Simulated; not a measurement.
**What a change does: single-point calculation on KLaSe2**

System: KLaSe2 (R-3m, 4 atoms in the cell).
Method of the first run: DFT, PBEsol, plane waves, PAW, no spin polarisation.

The structure was built on a prototype by a generator; it need not be a known phase. The geometry comes from this level: r2SCAN. Text and figures count atoms from 1; the logs count them from 0 in places.

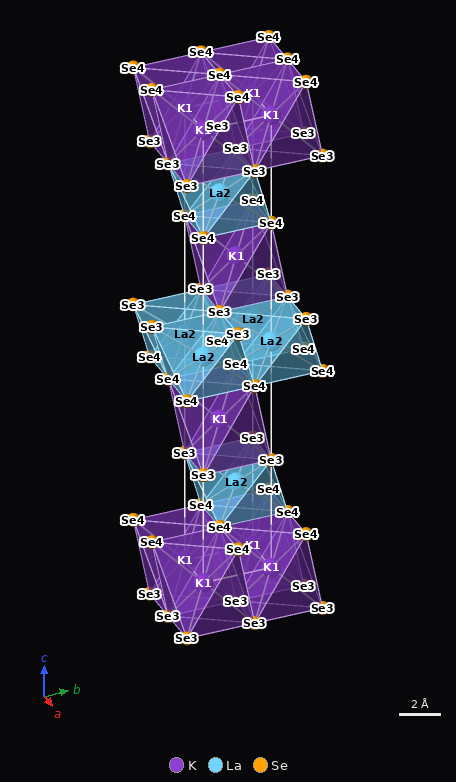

Figure 1. The structure as given in the input (polyhedral view of the cell 3 times as large as that of the calculation, set on its symmetry axes, seen slightly off an axis; polyhedra are completed across the faces of the cell; atoms are numbered from 1 in the order of the input).

### The input, the first run
```yaml
crystal:
  lattice:
    - [2.2194648411, 1.2814086235, 7.6052941655]
    - [-2.2194648411, 1.2814086235, 7.6052941655]
    - [0.0, -2.5628172469, 7.6052941655]
  atoms:
    - { symbol: K, position: [1.0, 0.0, 0.0] }
    - { symbol: La, position: [0.5, 0.5, 0.5] }
    - { symbol: Se, position: [0.237881382, 0.237881382, 0.237881382] }
    - { symbol: Se, position: [0.762118618, 0.762118618, 0.762118618] }
kpoints:
  mp_grid: { grid: [4, 4, 4] }
hamiltonian:
  xc: pbesol
scf:
  occupations: { method: fixed }
  n_extra_bands: 5
output:
  forces: true
  stress: true
  eigenvalues: true
```

Launched with:
```bash
dft run input.yaml --threads 4 --pin off --max-ram 3686MiB --backend cpu --events-out ev --progress --plain --runs-dir out
```

Hardware: 4 threads of Arm Neoverse V2, 24 GiB of memory available, shared host.

### Output, shortened to warnings, some set-up lines, iterations and results (the first run)
```
Basis set: ecut = 420 eV, 2533 PW (Γ), FFT grids on a1−a3, a2−a3, a3, exchange–correlation on 60×60×108 points (8 copies of the dense FFT grid, shifted against one another)
Symmetry: 12 space group operations
k-points: 13 of 64
Initial density: superposition of atomic densities (neutral atoms: chi_scale 0, normalization atom), corrected by the library's trained network
[...]
SCF iter   1: F=—  HF=-18532.863948 eV  |F-HF|=—  |Δ(HF+E_count)|=         —  Δρ=2.49e-3  dr2=1.38e-2  ethr=1.77e-3  ⟨swp⟩=4.8  Hψ=1342  notcnv=0  defer=18
SCF iter   2: F=—  HF=-18532.858817 eV  |F-HF|=—  |Δ(HF+E_count)|=   5.13e-3  Δρ=1.07e-3  dr2=1.63e-3  ethr=2.65e-5  ⟨swp⟩=3.1  Hψ=780  notcnv=0  defer=35
SCF iter   3: F=—  HF=-18532.858733 eV  |F-HF|=—  |Δ(HF+E_count)|=   8.45e-5  Δρ=5.05e-4  dr2=3.86e-4  ethr=3.14e-6  ⟨swp⟩=3.1  Hψ=549  notcnv=0  defer=37
SCF iter   4: F=—  HF=-18532.858781 eV  |F-HF|=—  |Δ(HF+E_count)|=   4.90e-5  Δρ=9.49e-5  dr2=1.29e-5  ethr=7.42e-7  ⟨swp⟩=2.0  Hψ=523  notcnv=0  defer=21
SCF iter   5: F=—  HF=-18532.858807 eV  |F-HF|=—  |Δ(HF+E_count)|=   2.58e-5  Δρ=2.29e-5  dr2=6.85e-7  ethr=2.48e-8  ⟨swp⟩=2.0  Hψ=732  notcnv=0  defer=12
SCF iter   6: F=—  HF=-18532.858808 eV  |F-HF|=—  |Δ(HF+E_count)|=   5.47e-7  Δρ=8.65e-6  dr2=1.11e-7  ethr=1.92e-10  ⟨swp⟩=10.7  Hψ=2187  notcnv=0
SCF iter   7: F=-18532.858808 eV  HF=-18532.858808 eV  |F-HF|=1.66e-8  |Δ(HF+E_count)|=   1.30e-7  Δρ=2.65e-6  dr2=1.40e-8  ethr=1.92e-10  ⟨swp⟩=5.8  Hψ=1737  notcnv=0
SCF 1 converged in 7 iterations: F = -18532.858808 eV  dr2 = 1.40e-8
SCF converged after 7 iterations
Free energy (F): -18532.858808 eV
Harris-Foulkes:  -18532.858808 eV  (|F-HF|=1.66e-8)
Internal energy: -18532.858808 eV  (E = F + TS)
E sigma→0 (E₀):  -18532.858808 eV
Fermi energy:    5.733592 eV
--- Per-component energies (eV) ---
  E_band       = -954.917223
  E_kinetic    = 682.847562
  E_local      = -6525.019456  (includes V_loc(G=0)·N_el)
  E_nonlocal   = -1074.933276
  E_hartree    = 3064.154838
  E_xc         = -478.971333
  E_vxc        = -507.706152  (∫ρ·V_xc dr)
  E_paw        = -9826.313985  (= ΣΔE_a)
  E_vpaw       = 341.585955  (= ΣTr[D̂ρ^β])
  E_aug_tail   = -0.001186  (compensation charges beyond the density's cutoff)
  E_ewald      = -4376.916268
  E_core_change = 2.294295  (= ΣΔE_core)
  E_smearing   = -0.000000  (= −TS)
  E_closure    = -0.000000  (closes the sum)
  Σ components = -18532.858808   (vs F -18532.858808, Δ=0.00e0)
--- Forces (eV/Å), atoms counted from 1 ---
  atom   1  K      0.00000000     0.00000000    -0.00000000
  atom   2  La     0.00000000     0.00000000    -0.00000000
  atom   3  Se     0.00000000    -0.00000000    -0.18329186
  atom   4  Se     0.00000000     0.00000000     0.18329186
  max |Σ_I F_I| component: 2.78e-17 eV/Å
--- Stress (GPa, compression-positive) ---
       -1.551763       0.000000       0.000000
        0.000000      -1.551763       0.000000
        0.000000       0.000000      -1.358867
  P = ⅓ Tr σ = -1.4875 GPa (-14.875 kbar)
```

The input of the second run differs as follows (lines with − go, lines with + come):
```diff
-  occupations: { method: fixed }
+  occupations: { method: methfessel_paxton, width: 0.05 }
```

Predict how the results change.

The energy doesn't change within 0.01 meV per atom. The number of SCF iterations is the same.

### Output, shortened to warnings, some set-up lines, iterations and results (the second run)
```
Basis set: ecut = 420 eV, 2533 PW (Γ), FFT grids on a1−a3, a2−a3, a3, exchange–correlation on 60×60×108 points (8 copies of the dense FFT grid, shifted against one another)
Symmetry: 12 space group operations
k-points: 13 of 64
Initial density: superposition of atomic densities (neutral atoms: chi_scale 0, normalization atom), corrected by the library's trained network
[...]
SCF iter   1: F=—  HF=-18532.863382 eV  |F-HF|=—  |Δ(HF+E_count)|=         —  Δρ=2.46e-3  dr2=1.35e-2  ethr=1.77e-3  ⟨swp⟩=5.8  Hψ=1487  notcnv=0
SCF iter   2: F=—  HF=-18532.858831 eV  |F-HF|=—  |Δ(HF+E_count)|=   4.55e-3  S|Δr|=    0.00e0  Δρ=1.07e-3  dr2=1.68e-3  ethr=2.59e-5  ⟨swp⟩=2.5  Hψ=768  notcnv=0  defer=10
SCF iter   3: F=—  HF=-18532.858735 eV  |F-HF|=—  |Δ(HF+E_count)|=   9.62e-5  S|Δr|=    0.00e0  Δρ=4.94e-4  dr2=3.74e-4  ethr=3.22e-6  ⟨swp⟩=2.3  Hψ=572  notcnv=0  defer=10
SCF iter   4: F=—  HF=-18532.858784 eV  |F-HF|=—  |Δ(HF+E_count)|=   4.87e-5  S|Δr|=    0.00e0  Δρ=9.46e-5  dr2=1.24e-5  ethr=7.18e-7  ⟨swp⟩=2.0  Hψ=503  notcnv=0  defer=10
SCF iter   5: F=—  HF=-18532.858807 eV  |F-HF|=—  |Δ(HF+E_count)|=   2.37e-5  S|Δr|=    0.00e0  Δρ=2.24e-5  dr2=6.87e-7  ethr=2.39e-8  ⟨swp⟩=2.0  Hψ=731  notcnv=0  defer=10
SCF iter   6: F=—  HF=-18532.858808 eV  |F-HF|=—  |Δ(HF+E_count)|=   6.77e-7  S|Δr|=    0.00e0  Δρ=7.64e-6  dr2=8.65e-8  ethr=1.92e-10  ⟨swp⟩=8.5  Hψ=2023  notcnv=0
SCF iter   7: F=-18532.858808 eV  HF=-18532.858808 eV  |F-HF|=1.72e-8  |Δ(HF+E_count)|=   4.76e-8  S|Δr|=    0.00e0  Δρ=2.60e-6  dr2=1.46e-8  ethr=1.66e-10  ⟨swp⟩=5.9  …
SCF 1 converged in 7 iterations: F = -18532.858808 eV  dr2 = 1.46e-8
SCF converged after 7 iterations
Stability not checked: this state was not tested for a lower state beside it, because cold or Methfessel-Paxton smearing, or corrected tetrahedra, fill the levels in a way that the test cannot read (fill_not_monotonic; see scf.lower_state_search)
Free energy (F): -18532.858808 eV
Harris-Foulkes:  -18532.858808 eV  (|F-HF|=1.72e-8)
Internal energy: -18532.858808 eV  (E = F + TS)
E sigma→0 (E₀):  -18532.858808 eV
Fermi energy:    6.835176 eV
Step filling:    the computed levels leave a gap of 2.2036 eV = 44.1 smearing widths at the electron count; against every level under it full and every level over it empty, smearing changes F+E_penalty+E_count by +1.39e-211 meV and its σ→0 estimate by -3.36e-209 meV
--- Per-component energies (eV) ---
  E_band       = -954.915290
  E_kinetic    = 682.847420
  E_local      = -6525.018224  (includes V_loc(G=0)·N_el)
  E_nonlocal   = -1074.932241
  E_hartree    = 3064.153754
  E_xc         = -478.971263
  E_vxc        = -507.706076  (∫ρ·V_xc dr)
  E_paw        = -9826.315096  (= ΣΔE_a)
  E_vpaw       = 341.586389  (= ΣTr[D̂ρ^β])
  E_aug_tail   = -0.001186  (compensation charges beyond the density's cutoff)
  E_ewald      = -4376.916268
  E_core_change = 2.294295  (= ΣΔE_core)
  E_smearing   = 0.000000  (= −TS)
  E_closure    = 0.000000  (closes the sum)
  Σ components = -18532.858808   (vs F -18532.858808, Δ=0.00e0)
--- Forces (eV/Å), atoms counted from 1 ---
  atom   1  K     -0.00000000    -0.00000000    -0.00000000
  atom   2  La     0.00000000     0.00000000     0.00000000
  atom   3  Se     0.00000000    -0.00000000    -0.18329740
  atom   4  Se     0.00000000     0.00000000     0.18329740
  max |Σ_I F_I| component: 4.21e-30 eV/Å
--- Stress (GPa, compression-positive) ---
       -1.551731       0.000000       0.000000
        0.000000      -1.551731       0.000000
        0.000000       0.000000      -1.358838
  P = ⅓ Tr σ = -1.4874 GPa (-14.874 kbar)
```

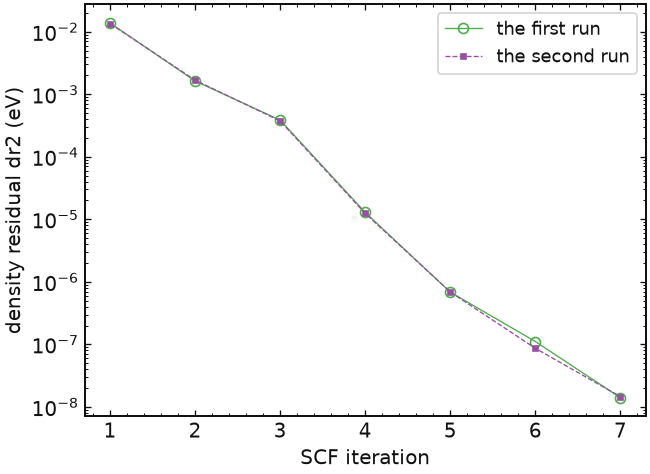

Figure 2. Convergence of the two runs: density residual dr2 against the SCF iteration. The first run takes 7 iterations in all, and the second run takes 7.

### The two runs side by side

| quantity | the first run | the second run |
| --- | --- | --- |
| outcome | converged | converged |
| free energy per atom (eV) | −4633.2147 | −4633.2147 |
| gap on the mesh (eV) | 2.20 | 2.20 |
| pressure (GPa) | −1.49 | −1.49 |
| largest force (eV/Å) | 0.183 | 0.183 |
| SCF iterations | 7 | 7 |
| irreducible k-points | 13 | 13 |
| plane waves at Γ | 2533 | 2533 |
| wall time (shared host) | 1 s | 1.1 s |
